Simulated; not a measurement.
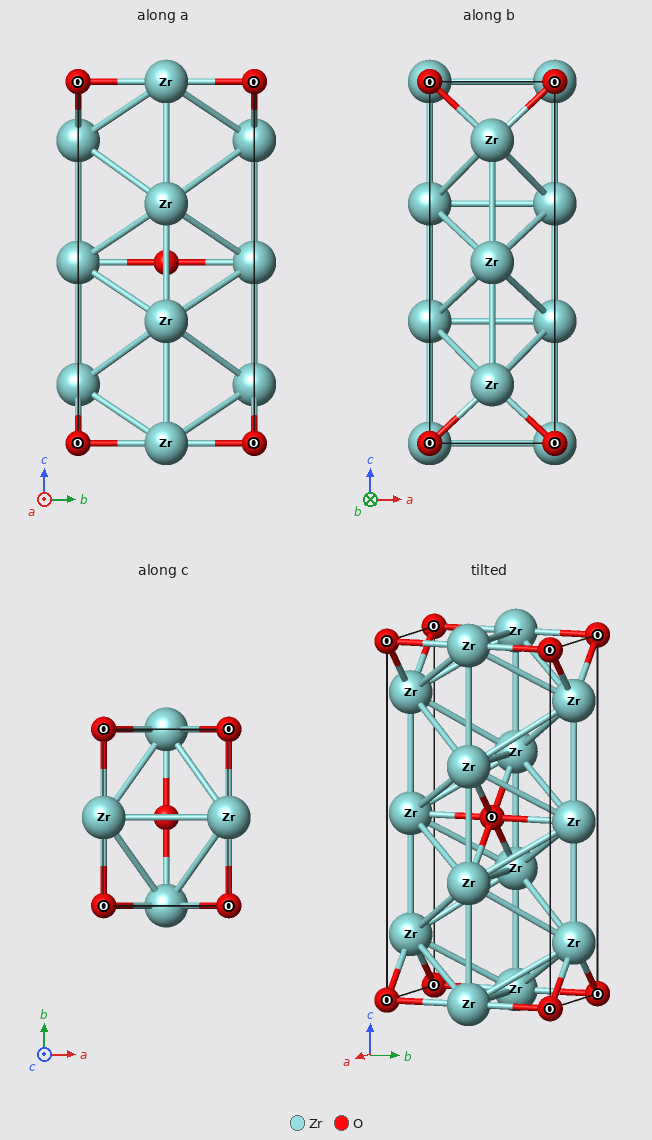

Crystal structure, ball-and-stick style, seen along the a axis, along the b axis, along the c axis and slightly off an axis. The edges of the conventional unit cell are marked.

Lattice parameters: a = 3.286 Å, b = 4.628 Å, c = 9.499 Å, α = 90.00°, β = 90.00°, γ = 90.00°. Put a along x and b in the xy plane.

Express the structure as a POSCAR file, with free fractional coordinates to two decimals.

Answer.
```
Zr O
1.0
     3.286    0.000    0.000
     0.000    4.628    0.000
     0.000    0.000    9.499
Zr O
6 2
Direct
  0.00 0.50 0.66
  0.50 0.00 0.84
  0.00 0.50 0.00
  0.50 0.00 0.16
  0.00 0.50 0.34
  0.50 0.00 0.50
  0.00 0.00 0.00
  0.50 0.50 0.50
```

Origin of the cell: a random cell made by a generator, so it need not be a real form of the compound. Earlier steps of the study may have refined or changed the cell and positions. It was run through an electronic-structure code as a DFT input.

Timing: the PBE single point behind this (4 atoms in its input) took 4 min of wall time on one thread of Arm Neoverse V2, with a peak memory of 2.2 GiB. The host was shared, and the program was a development build.
